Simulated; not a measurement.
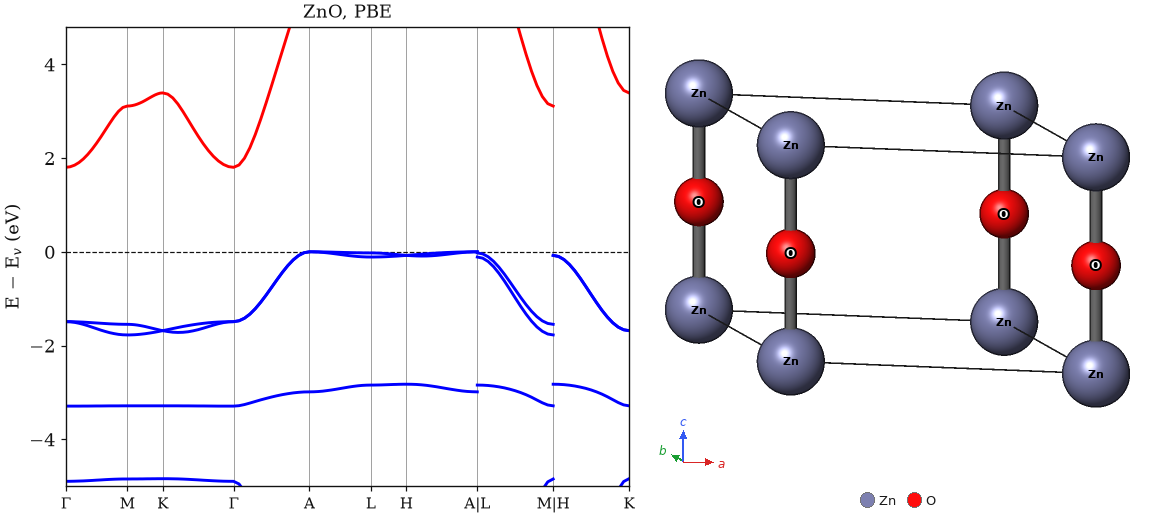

Band structure, beside the structure. Energies are counted from the top of the valence band.

This input was run:

```
crystal:
  lattice:
    - [4.9340758593, 0.0, 0.0]
    - [-2.4670379297, 4.2730350384, 0.0]
    - [0.0, 0.0, 3.4589743663]
  atoms:
    - { symbol: Zn, position: [0.0, 0.0, 0.0] }
    - { symbol: O, position: [0.0, 0.0, 0.5] }
basis:
  ecutwfc: 420
kpoints:
  mp_grid: { grid: [6, 6, 8] }
  band_path:
    path:
      - [[0.0, 0.0, 0.0], [0.5, 0.0, 0.0], [0.33333333, 0.33333333, 0.0], [0.0, 0.0, 0.0], [0.0, 0.0, 0.5], [0.5, 0.0, 0.5], [0.33333333, 0.33333333, 0.5], [0.0, 0.0, 0.5]]
      - [[0.5, 0.0, 0.5], [0.5, 0.0, 0.0]]
      - [[0.33333333, 0.33333333, 0.5], [0.33333333, 0.33333333, 0.0]]
    npoints: 14
hamiltonian:
  xc: pbe
scf:
  occupations: { method: gaussian, width: 0.02 }
  n_extra_bands: 6
output:
  forces: true
  stress: true
  eigenvalues: true
  populations: true
  dos: { projected: true, de: 0.02, nscf_kmesh: { grid: [9, 9, 12] } }
  bader: true
  write_density: true
  write_potential: true
  elf: true
  volumetric_format: npy
```

Run as:
```bash
dft run input.yaml --threads 1 --pin off --max-ram 2560MiB --backend cpu --events-out ev --progress --plain --runs-dir out
```

> Read off the fundamental gap and say whether it is direct.

A semiconductor. The gap along this path is 1.80 eV and indirect, from the valence-band top at A to the conduction-band bottom at Γ; the smallest direct gap is 3.29 eV, at Γ.

The structure is an invented one, so it need not be a known or stable phase.

Cost: the PBE single point behind this (2 atoms in its input) needed 25 s of wall time on one thread of Arm Neoverse V1, with a peak memory of 0.34 GiB. The host was shared with other jobs. The program was a development build.
